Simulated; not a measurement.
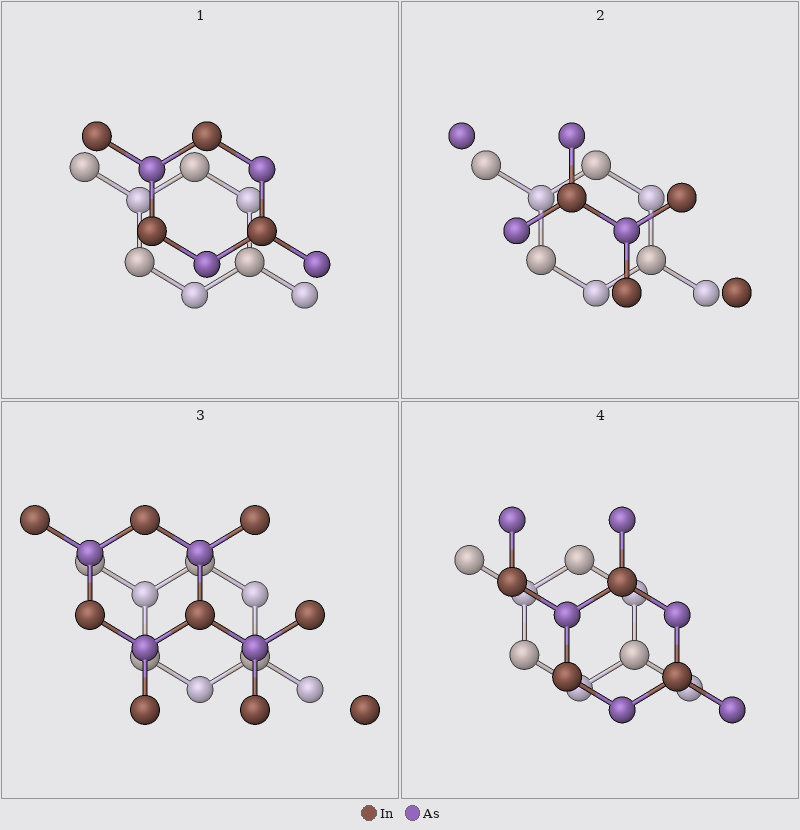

A bilayer of two InAs sheets of the honeycomb type (4 atoms in the cell). The upper layer of a bilayer is slid over the lower one; relaxed at each slide: nothing; the origin of the map has As4 above In1; the distance between the facing planes is held at 3.74 Å. Places are given modulo a cell vector. The map is drawn in real space over the plane of the slide. Grid: 9 × 9 points; 19 points were computed and 62 follow by symmetry. All energies are given in mJ/m² relative to the lowest grid point. At a held distance the lowest stacking need not be the one that binds best once the distance relaxes. These are results of DFT PBE+D3(BJ), scalar-relativistic, plane waves, PAW, not measurements. Settings: cutoff 420 eV, k-mesh 6×6×1, gaussian smearing 0.05 eV, no spin polarisation.

The numbered pictures are structures from this grid. They are seen from 5° off the normal. The lower layer is drawn fainter.

> Rank them by energy, lowest first.

3, at (0/9, 0/9) of the cell vectors: 0 mJ/m²; 2, at (8/9, 2/9) of the cell vectors: 53 mJ/m²; 4, at (5/9, 3/9) of the cell vectors: 76 mJ/m²; 1, at (5/9, 8/9) of the cell vectors: 107 mJ/m².

The map, with the structures marked:

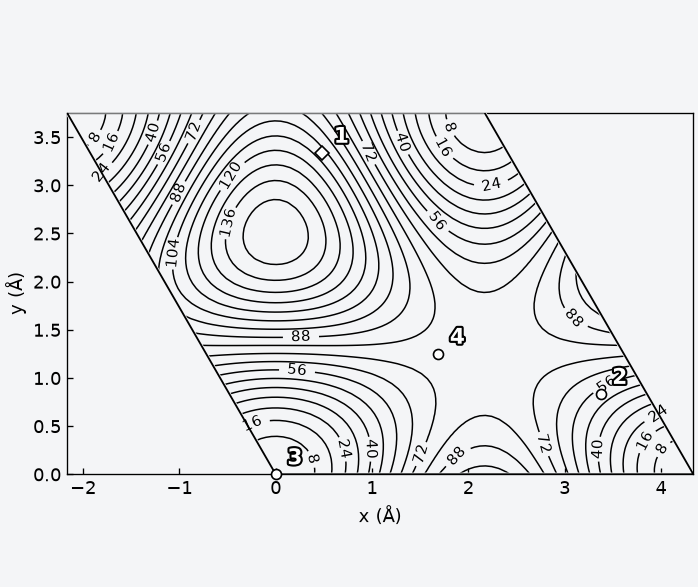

The picture shows contour lines labelled in mJ/m², the outline of one cell of the plane. Between grid points the surface is interpolated.

PAW datasets: the set soft_1.

The run behind this (4 atoms in its input) took 4.3 min of wall time on one thread of Arm Neoverse V2. Command: `dft run input.yaml --threads 1 --pin off --max-ram 3072MiB --backend cpu --events-out ev --progress --plain --runs-dir out`. The host was shared with other jobs. The program was a development build.
